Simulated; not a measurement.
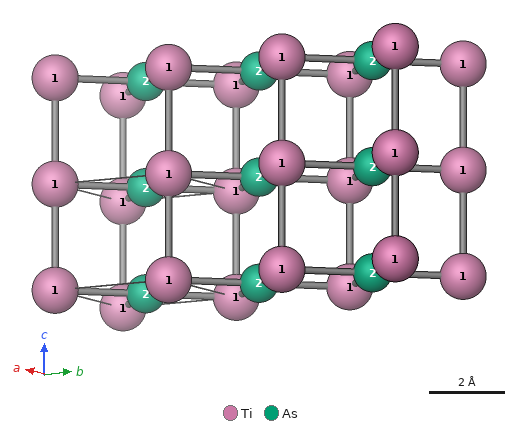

A crystal of TiAs (a generated structure, set up in P4/mmm) (coarse preliminary run), before the relaxation. Style: ball-and-stick. Shown: the cell of the calculation, repeated 1 × 3 × 2 with one cell outlined, from a free direction.

Theory: DFT PBE+D3(BJ), scalar-relativistic, plane waves, PAW.

Input file:
```yaml
crystal:
  lattice:
    - [3.5649741658, 0.0, 0.0]
    - [0.0, 3.5649741658, 0.0]
    - [0.0, 0.0, 2.8992799808]
  atoms:
    - { symbol: Ti, position: [0.0, 0.0, 0.0] }
    - { symbol: As, position: [0.5, 0.5, 0.0] }
basis:
  ecutwfc: 420
kpoints:
  mp_grid: { grid: [6, 6, 6] }
hamiltonian:
  xc: pbe
  dispersion: d3bj
scf:
  occupations: { method: gaussian, width: 0.1 }
  lower_state_search: "off"
output:
  forces: true
  stress: true
  eigenvalues: true
relax:
  adjacent_minimum: "off"
  f_tol: 0.04
  max_steps: 70
  cell: { stress_tol: 0.4 }
```

Command:
```bash
dft run input.yaml --threads 1 --pin off --max-ram 2048MiB --backend cpu --events-out ev --progress --plain --runs-dir out
```

### What does the optimiser find from here?

After 2 accepted moves (4 points after the start) the energy has fallen by 3.7 meV per atom. All forces vanish by symmetry, so only the cell relaxes. Pressure: −0.07 GPa at the start and −0.12 GPa at the end. The line search rejected the trial step at point 2 of the run, counted from 0. The SCF was repeated once at an unchanged geometry on a basis and grid sized afresh for the cell, which shifted the energy by less than 0.05 meV per atom at most. The atoms keep their places relative to the cell (all moves are under 0.005 Å). The drawn cell changes as follows: a = b 3.565 → 3.587 Å (+0.6 %), c 2.899 → 2.819 Å (−2.8 %); the volume changes by −1.6 %. Near-neighbour distances that change, for instance: Ti1–Ti1 2.899 → 2.819 Å, Ti1–As2 2.521 → 2.537 Å. The space group stays P4/mmm (No. 123). Cost: 7.6 s on 1 thread of Intel(R) Xeon(R) Platinum 8488C (Sapphire Rapids), on a shared host, peak memory 0.4 GiB.

Step by step:

| step | E − E(0), meV/atom | pressure, GPa | volume, Å³/atom | note |
| --- | --- | --- | --- | --- |
| 0 | 0.00 | -0.07 | 18.424 |  |
| 1 | -2.11 | 0.20 | 18.230 |  |
| 2 | 2.58 | -1.01 | 18.009 | rejected |
| 3 | -3.75 | -0.12 | 18.137 |  |
| 4 | -3.72 | -0.12 | 18.137 | same geometry, new basis |

The structure at the end:

```xyz
2
Lattice="3.5873 0.0000 0.0000 0.0000 3.5873 0.0000 0.0000 0.0000 2.8187" Properties=species:S:1:pos:R:3 pbc="T T T"
Ti    0.0000    0.0000    0.0000
As    1.7937    1.7937    0.0000
```

The end point in the same view:

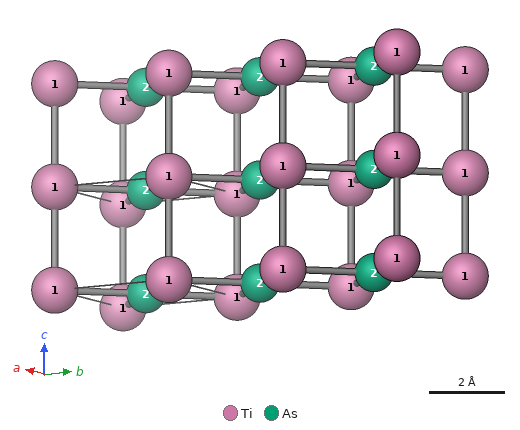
